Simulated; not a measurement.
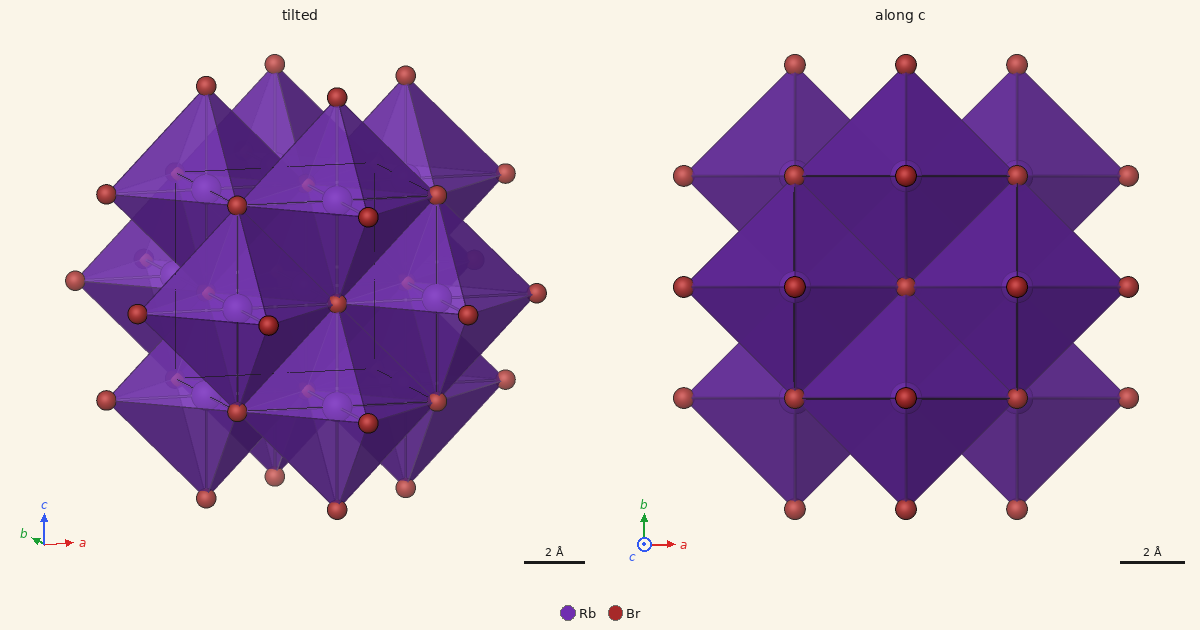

A polyhedral rendering, viewed slightly off an axis and along the c axis. The parallelepiped is the conventional unit cell. Some neighbours outside the box are added. Cell: a = 7.02 Å, b = 7.02 Å, c = 7.02 Å, α = 90.00°, β = 90.00°, γ = 90.00°.

The structure comes from a structure type known for this compound. Earlier steps of the study may have refined or changed the cell and positions. The program was used for an electronic-structure calculation on it.

Question: Summary of the structure:

Answer: The formula is RbBr. The lattice is face-centred cubic and the space group Fm-3m (No. 225). Its structure type: rock salt (NaCl type). Counting shared atoms by their share gives 4 Rb, 4 Br, or 8 atoms. The polyhedra are RbBr6 octahedra; they share corners and edges. The neighbours of Rb are six Br in an octahedral arrangement at about 3.5 Å. About every Br there are six Rb in an octahedral arrangement at about 3.5 Å.

Electronic-structure method: DFT PBE, scalar-relativistic, plane waves, PAW. Parameters: a cutoff energy of 420 eV, k-points about 0.19 Å⁻¹ apart, Gaussian smearing of 0.05 eV, no spin polarisation.

Question: Does it come out as a metal, or with a gap?

Answer: An insulator at this level, with a gap of 4.19 eV, direct.

Question: What does a Bader analysis give?

Answer: Rb +0.83 e; Br -0.83 e.

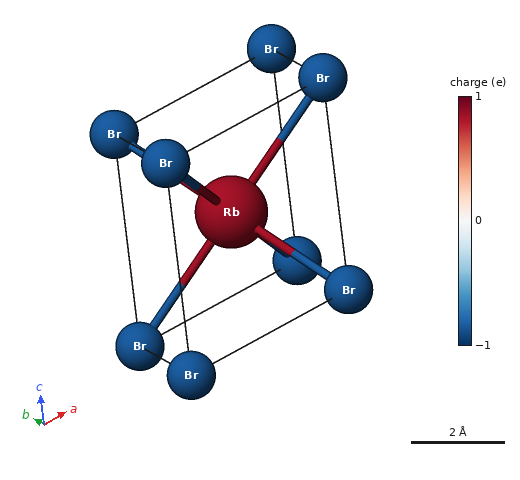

The atoms coloured by those charges. The run's cell of 2 atoms is drawn, so axes and origin can differ from the first picture.

Question: Is the structure in equilibrium?

Answer: Yes. All forces vanish to within 0.01 eV/Å. The pressure is 0.0 GPa, close to zero.

Cost: the PBE single point behind this (2 atoms in its input) took 9 s on 2 threads of Arm Neoverse V1, with a peak memory of 0.35 GiB. Launch command: `dft run input.yaml --threads 2 --pin off --max-ram 2662MiB --backend cpu --events-out ev --progress --plain --runs-dir out`. The host was shared, and the program was a development build.
